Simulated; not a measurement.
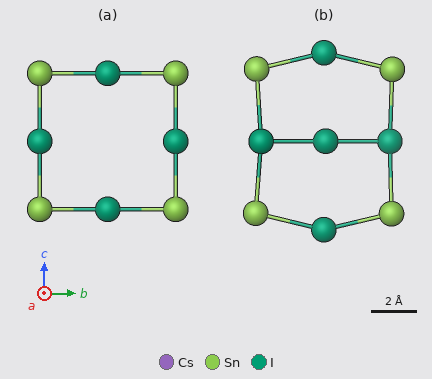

Left: perfect CsSnI₃. Right: the same region with one point defect, after relaxing the atoms in a supercell of 40 sites. The picture is a ball-and-stick view of the atoms within 6.0 Å of one point, in a slice 3.4 Å thick across the line of sight, seen along the a axis.

Theory: DFT, PBEsol, PAW, plane waves. (plane-wave cutoff 420 eV; k-point mesh 1 × 1 × 1; mesh shifted by (0.25, 0.25, 0.25); no spin polarisation) Fermi-Dirac smearing of 0.01 eV. A uniform background neutralises the charged cell. The axes drawn are those of the host's conventional cell.

### Which defect is it?

An extra iodine atom is put between the host's atoms (an interstitial).

The charge state of the cell is +1.

### What does the relaxation do around it?

The I atom starts at a place that has, in the undisturbed host, about 4 I at 3.08 Å, 2 Cs at 3.08 Å around it and ends with 2 I at 2.91 to 2.93 Å. Of the host's atoms, an iodine atom moves furthest from its site, by 0.93 Å. The I atom itself moves about 0.07 Å from where it was put, the exact value depending on how a shift of the host is counted.

Limits of the set-up: the cell is charged, on a uniform background, and energies carry no finite-size correction.

Timing: the PBEsol relaxation behind this (41 atoms in its input) took 44 s on one NVIDIA GB300 GPU, with 8 threads of Arm Neoverse V2. The command was `dft run in.yaml --threads 8 --pin off --max-ram 118750MiB --runs-dir r --events-out ev --progress --plain --backend cuda --devices 0,`. The machine was shared, so the time is rough. The program was a development build.
